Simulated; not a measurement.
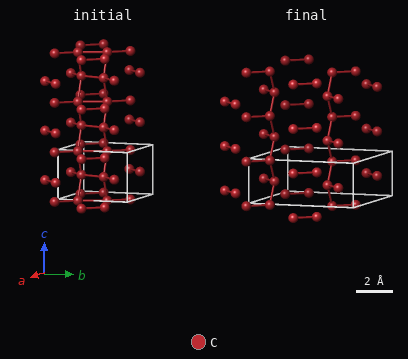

The structure of crystalline C (a generated structure, set up in P4_2/mcm) (coarse preliminary run) before (left) and after (right) a relaxation, at one scale.

Style: ball-and-stick. Shown: the cell of the calculation, repeated 2 × 1 × 3 with one cell outlined, slightly off an axis.

All numbers below come from DFT PBE, scalar-relativistic, plane waves, PAW.

Input
```yaml
crystal:
  lattice:
    - [4.12820795, 0.0, 0.0]
    - [0.0, 4.12820795, 0.0]
    - [0.0, 0.0, 2.78814797]
  atoms:
    - { symbol: C, position: [0.31381198, 0.93119501, 0.5] }
    - { symbol: C, position: [0.68618802, 0.93119501, 0.0] }
    - { symbol: C, position: [0.68618802, 0.06880499, 0.5] }
    - { symbol: C, position: [0.93119501, 0.68618802, 0.0] }
    - { symbol: C, position: [0.93119501, 0.31381198, 0.5] }
    - { symbol: C, position: [0.31381198, 0.06880499, 0.0] }
    - { symbol: C, position: [0.06880499, 0.31381198, 0.0] }
    - { symbol: C, position: [0.06880499, 0.68618802, 0.5] }
basis:
  ecutwfc: 420
kpoints:
  mp_grid: { grid: [4, 4, 6] }
hamiltonian:
  xc: pbe
scf:
  occupations: { method: gaussian, width: 0.1 }
  lower_state_search: "off"
output:
  forces: true
  stress: true
  eigenvalues: true
relax:
  adjacent_minimum: "off"
  f_tol: 0.04
  max_steps: 70
  cell: { stress_tol: 0.4 }
```

Launched with:
```bash
dft run input.yaml --threads 1 --pin off --max-ram 2560MiB --backend cpu --events-out ev --progress --plain --runs-dir out
```

What changed between the two?

The energy falls by 1506 meV per atom in 23 accepted moves (30 points after the start). Largest force component: 1.3 eV/Å at the start, 0.0031 eV/Å at the end. Pressure: 81.08 GPa at the start and 0.05 GPa at the end. The line search rejected the trial steps at points 19, 24, 26 of the run, counted from 0. The SCF was repeated 4 times at an unchanged geometry on a basis and grid sized afresh for the cell, which shifted the energy by 133 meV per atom at most. The largest moves relative to the cell, 0.56 Å, are those of 8 atoms (C1, C2, C3, C4 and others). C1 goes along −a. The volume changes by +105.3 %, with a = b 4.128 → 6.238 Å (+51.1 %), c 2.788 → 2.507 Å (−10.1 %). Among the contacts that change: C1–C3 1.639 → 3.523 Å, C1–C2 2.075 → 3.664 Å, C1–C6 1.505 → 1.459 Å, C1–C8 1.430 → 1.449 Å. Near contacts open: C1–C3 (1.64 → 3.52 Å), C2–C6 (1.64 → 3.52 Å), C4–C7 (1.64 → 3.52 Å), C5–C8 (1.64 → 3.52 Å). Among the angles between lasting bonds that change: C6–C1–C6 135.7° → 118.5°, C6–C1–C8 105.5° → 111.2°. The space group stays P4_2/mcm (No. 132). Cost: 49 s on 1 thread of Intel(R) Xeon(R) 6975P-C (Granite Rapids) (shared host), peak memory 0.4 GiB.

Limits of the set-up: the k-point mesh may be coarse for a cell with partly filled bands.
